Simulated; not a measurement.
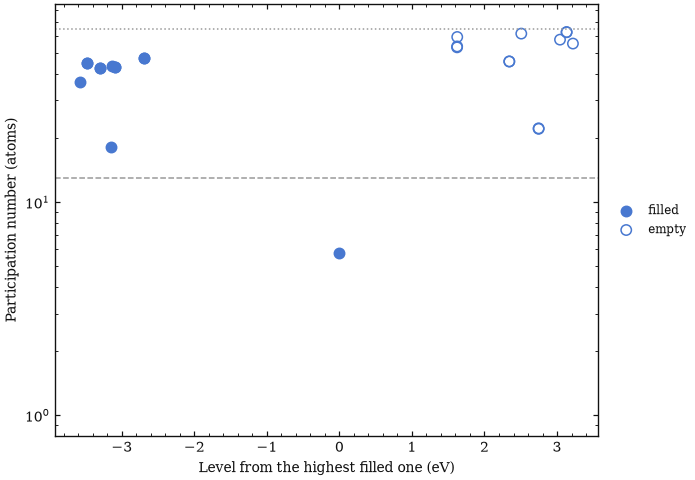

Levels near the gap of a 65-atom cell against the number of atoms over which each spreads (dotted: all atoms; dashed: a fifth of them). Host BeS with interstitial Be.

Structure: Be33S32 (defect cell), 65 atoms in the cell.

Level of theory: DFT, r2SCAN, PAW, plane waves, one k point, (0.25, 0.25, 0.25), 500 eV cutoff.

### Which of these levels are localised (under the dashed line)?

1 of the 24 levels shown spreads over less than a fifth of the cell: 0.00 eV (filled, over about 6 atoms, mostly Be).

### How far apart are the highest filled and the lowest empty level?

The lowest empty level lies 1.62 eV above the highest filled one.

One k point in a finite cell, so levels carry errors of tenths of an eV.

Timing: the r2SCAN single point behind this (65 atoms in its input) took 32 s (wall time) on 8 threads of Arm Neoverse V1. The host was shared, and the program was a development build.
